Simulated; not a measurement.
**Sc$_{2}$Cu$_{2}$Ge$_{4}$O$_{13}$: density, localisation and related maps**

Input

```
crystal:
  lattice:
    - [4.981419, 0.0, 0.0]
    - [0.0, 8.872205, 0.0]
    - [-1.314038, 0.0, 12.369969]
  atoms:
    - { symbol: Sc, position: [0.9540265325, 0.0621205352, 0.6269060372] }
    - { symbol: Sc, position: [0.0459734675, 0.5621205352, 0.3730939628] }
    - { symbol: Sc, position: [0.0459734675, 0.9378794648, 0.3730939628] }
    - { symbol: Sc, position: [0.9540265325, 0.4378794648, 0.6269060372] }
    - { symbol: Cu, position: [0.9529100466, 0.9978528596, 0.876874763], spin: -1.0 }
    - { symbol: Cu, position: [0.0470899534, 0.4978528596, 0.123125237], spin: 1.0 }
    - { symbol: Cu, position: [0.0470899534, 0.0021471404, 0.123125237], spin: 1.0 }
    - { symbol: Cu, position: [0.9529100466, 0.5021471404, 0.876874763], spin: -1.0 }
    - { symbol: Ge, position: [0.6021417038, 0.75, 0.5150260667] }
    - { symbol: Ge, position: [0.3978582962, 0.25, 0.4849739333] }
    - { symbol: Ge, position: [0.3888131515, 0.75, 0.9929525907] }
    - { symbol: Ge, position: [0.6111868485, 0.25, 0.0070474093] }
    - { symbol: Ge, position: [0.3229347227, 0.75, 0.7511220748] }
    - { symbol: Ge, position: [0.6770652773, 0.25, 0.2488779252] }
    - { symbol: Ge, position: [0.4901672015, 0.75, 0.2333779637] }
    - { symbol: Ge, position: [0.5098327985, 0.25, 0.7666220363] }
    - { symbol: O, position: [0.8042190881, 0.4170803396, 0.0043149138] }
    - { symbol: O, position: [0.1957809119, 0.9170803396, 0.9956850862] }
    - { symbol: O, position: [0.1957809119, 0.5829196604, 0.9956850862] }
    - { symbol: O, position: [0.8042190881, 0.0829196604, 0.0043149138] }
    - { symbol: O, position: [0.2896193346, 0.75, 0.4329353683] }
    - { symbol: O, position: [0.7103806654, 0.25, 0.5670646317] }
    - { symbol: O, position: [0.8771976175, 0.4156948615, 0.2527512187] }
    - { symbol: O, position: [0.1228023825, 0.9156948615, 0.7472487813] }
    - { symbol: O, position: [0.1228023825, 0.5843051385, 0.7472487813] }
    - { symbol: O, position: [0.8771976175, 0.0843051385, 0.2527512187] }
    - { symbol: O, position: [0.2065194701, 0.4171749215, 0.4945390986] }
    - { symbol: O, position: [0.7934805299, 0.9171749215, 0.5054609014] }
    - { symbol: O, position: [0.7934805299, 0.5828250785, 0.5054609014] }
    - { symbol: O, position: [0.2065194701, 0.0828250785, 0.4945390986] }
    - { symbol: O, position: [0.5517272423, 0.75, 0.8727065531] }
    - { symbol: O, position: [0.4482727577, 0.25, 0.1272934469] }
    - { symbol: O, position: [0.2112500564, 0.25, 0.6760360712] }
    - { symbol: O, position: [0.7887499436, 0.75, 0.3239639288] }
    - { symbol: O, position: [0.4522348534, 0.25, 0.3466409761] }
    - { symbol: O, position: [0.5477651466, 0.75, 0.6533590239] }
    - { symbol: O, position: [0.3662304111, 0.25, 0.8932036836] }
    - { symbol: O, position: [0.6337695889, 0.75, 0.1067963164] }
    - { symbol: O, position: [0.7147898271, 0.0872341018, 0.7580527] }
    - { symbol: O, position: [0.2852101729, 0.5872341018, 0.2419473] }
    - { symbol: O, position: [0.2852101729, 0.9127658982, 0.2419473] }
    - { symbol: O, position: [0.7147898271, 0.4127658982, 0.7580527] }
magnetization:
  spin_polarized: true
kpoints:
  mp_grid: { grid: [5, 3, 2] }
scf:
  occupations: { method: fermi_dirac, width: 0.02 }
hamiltonian:
  xc: pbe
  pseudopotentials: { kind: paw }
  hubbard: [{ species: Cu, l: d, u_eff: 5.0 }]
output:
  forces: true
  stress: true
  populations: true
  efg:
    quadrupole_moments_barn: { Sc: -0.22, Cu: -0.22, Ge: -0.196, O: -0.02558 }
    contact_densities: true
  write_density: true
  write_potential: true
  elf: true
  volumetric_format: npy
```

Launched as:

```sh
dft run input.yaml --threads 4 --pin off --max-ram 10240MiB --backend cpu --events-out ev --progress --plain --runs-dir out
```

Below, planes, directions and counts refer to the cell of the magnetic structure (a = 4.98 Å, b = 8.87 Å, c = 12.44 Å, α = 90.00°, β = 96.06°, γ = 90.00°).

Space group P2₁/m; a structure from a database of computed crystals, not necessarily the ambient phase; Hubbard U of 5 eV on Cu d only; spin-polarised.

These are results of an electronic-structure code, DFT, PBE+U, plane-wave PAW, default files, scalar-relativistic, not measurements.

The density is the valence pseudo-density of a PAW calculation; it isn't the true density close to the nuclei.

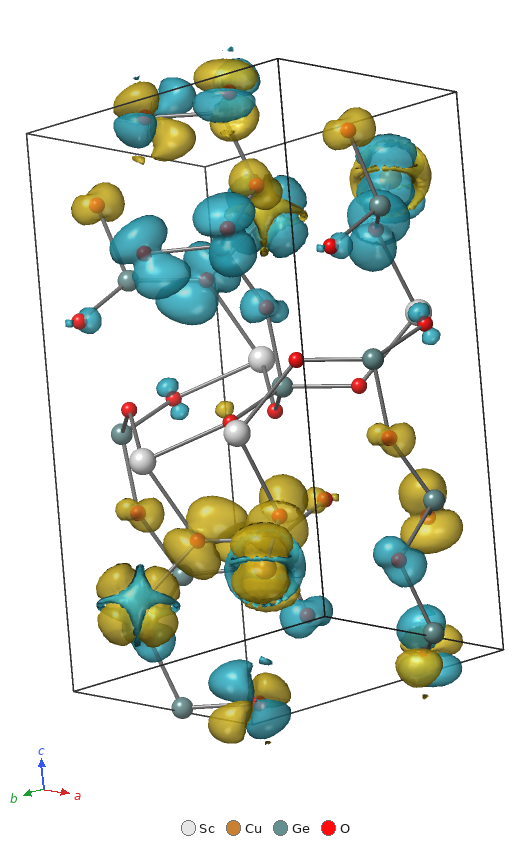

Figure 1. Isosurfaces of the spin density (up minus down) at +0.008 (yellow) and −0.008 e/Å³ (cyan), seen at an oblique angle. Sticks mark near contacts.

Which atoms carry the moments, and with what signs?

The spin density sits on Cu: +0.7 μB (×2) and −0.7 μB (×2) in one cell of 42 atoms, with smaller moments on O (±0.06 μB): antiferromagnetic in this solution, which needn't be the ground state, with every nearest magnetic neighbour opposed. The cell of the calculation (42 atoms) carries 0.0 μB of net spin moment.

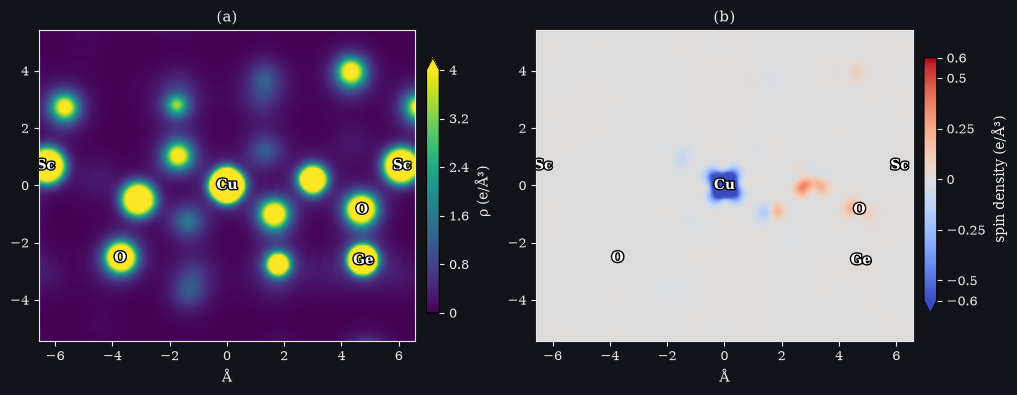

Figure 2. (a) valence pseudo-density; (b) magnetisation density (up minus down) on the (110) plane of the cell of the magnetic structure.

Describe what can be read from this map.

The plane passes through Sc, Cu, Ge and O nuclei. Atoms just off the plane (Sc, 0.3 Å away, Cu, 0.4 Å away, Ge, 0.4 Å away and O, 0.3 Å away) can leave unmarked features too. Sc–O (2.09 Å): ρ is about 0.5 e/Å³ halfway. Ge–O (1.77 Å): ρ at the midpoint is about 1 e/Å³. The density dies away to nearly zero in the voids.

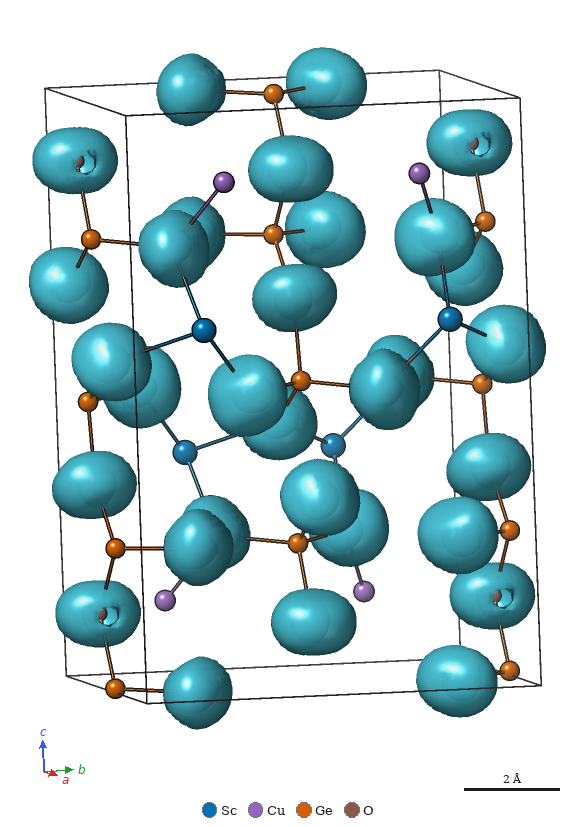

Figure 3. Isosurface of the ELF at 0.75 (cyan), seen slightly off an axis. Only the valence region is drawn (cores and ρ < 0.01 e/Å³ removed). Sticks mark near contacts.

What do the ELF domains correspond to?

The surface consists of 26 regions wrapped around O (the valence shell of each), counted in one cell of 42 atoms. Regions shared between cells count once. Along the contacts the grid gives the following. Ge–O (1.74 Å): the ELF peaks at about 0.80 in the valence shell of O, 0.6 Å from its nucleus, and is about 0.50 at the midpoint. Cu–O (1.95 Å): the ELF peaks at about 0.85 in the valence shell of O, 0.6 Å from its nucleus, and is about 0.20 at the midpoint (no shared electron pair shows on this line).

Metal or insulator at this level of theory?

It is gapped, with a Kohn–Sham gap of 2.0 eV on the k-point mesh, an upper bound to the gap of this method.

Run time: a run of the calculation behind this (42 atoms in its input) took 4 min on 4 threads of Intel Xeon Platinum 8488C (Sapphire Rapids), with a peak memory of 4.5 GiB. The host was shared, and the program was a development build.
